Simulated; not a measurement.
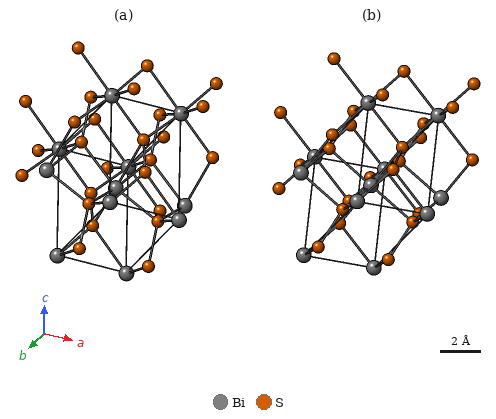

The structure of crystalline BiS$_{2}$ (built on the MgF2-58 type type) before (left) and after (right) a relaxation, at one scale.

Style: ball-and-stick. Shown: the cell of the calculation, reduced to other axes, from a free direction. Lengths and directions refer to the drawn axes.

Case: shaken.

These are results of DFT, PBEsol, plane waves, PAW, not measurements.

Input file:
```yaml
crystal:
  lattice:
    - [6.2821698365, 0.0214535887, -0.0579933202]
    - [0.0204995972, 6.0003146362, -0.0295369498]
    - [-0.0358009162, -0.0190825511, 3.9130585401]
  atoms:
    - { symbol: Bi, position: [0.4706885786, 0.5262010211, 0.5237444911] }
    - { symbol: Bi, position: [-0.0064407097, -0.001457713, -0.0049572155] }
    - { symbol: S, position: [0.6956572382, 0.058643691, 0.483485053] }
    - { symbol: S, position: [0.32215303, 0.9396969543, 0.5396858514] }
    - { symbol: S, position: [0.1879454724, 0.4109088745, -0.006474561] }
    - { symbol: S, position: [0.8358660177, 0.5562156293, 0.0090769205] }
kpoints:
  mp_grid: { grid: [4, 4, 4] }
hamiltonian:
  xc: pbesol
scf:
  occupations: { method: fermi_dirac, width: 0.05 }
relax:
  f_tol: 0.01
  cell: {}
  max_steps: 120
```

Run as
```bash
dft run input.yaml --threads 2 --pin off --max-ram 2211MiB --backend cpu --events-out ev --progress --plain --runs-dir out
```

> What changed between the two?

After 12 accepted moves (15 points after the start) the energy has fallen by 0.513 eV per cell of the calculation. The largest force component goes from 1.2 to 0.0011 eV/Å. The pressure goes from 0.02 to 0.00 GPa. The line search rejected the trial step at point 4 of the run, counted from 0. At 2 points the geometry stayed and the basis and grid were re-selected for the new cell (energy shift of 0.3 meV per cell of the calculation at most each time). The largest move relative to the cell is that of S6, 0.38 Å roughly along −a. Largest moves by element: S 0.38 Å, Bi 0.26 Å. The drawn cell changes as follows: a 3.913 → 3.970 Å (+1.5 %), b 6.000 → 6.029 Å (+0.5 %), c 6.282 → 5.954 Å (−5.2 %), α 89.6° → 90.0°, β 88.9° → 79.7°, γ 89.4° → 90.0°; the volume changes by −4.9 %. Some distances before and after: Bi1–S3 3.137 → 2.817 Å, Bi1–S6 3.088 → 2.815 Å, Bi1–S4 2.645 → 2.817 Å, Bi1–S5 2.679 → 2.815 Å. Bond angles that change, for instance: Bi1–S6–S5 132.4° → 100.3°, Bi1–S5–S6 123.4° → 146.9°, Bi2–S4–S3 123.4° → 100.3°. The space group (tolerance 0.01 Å) goes from P1 (No. 1) to P2_1/c (No. 14). The run took 4.2 min on 2 threads of AMD EPYC (Zen 3), with other jobs on the host, peak memory 0.47 GiB.

Limits of the set-up: the k-point mesh may be coarse for a cell with partly filled bands.
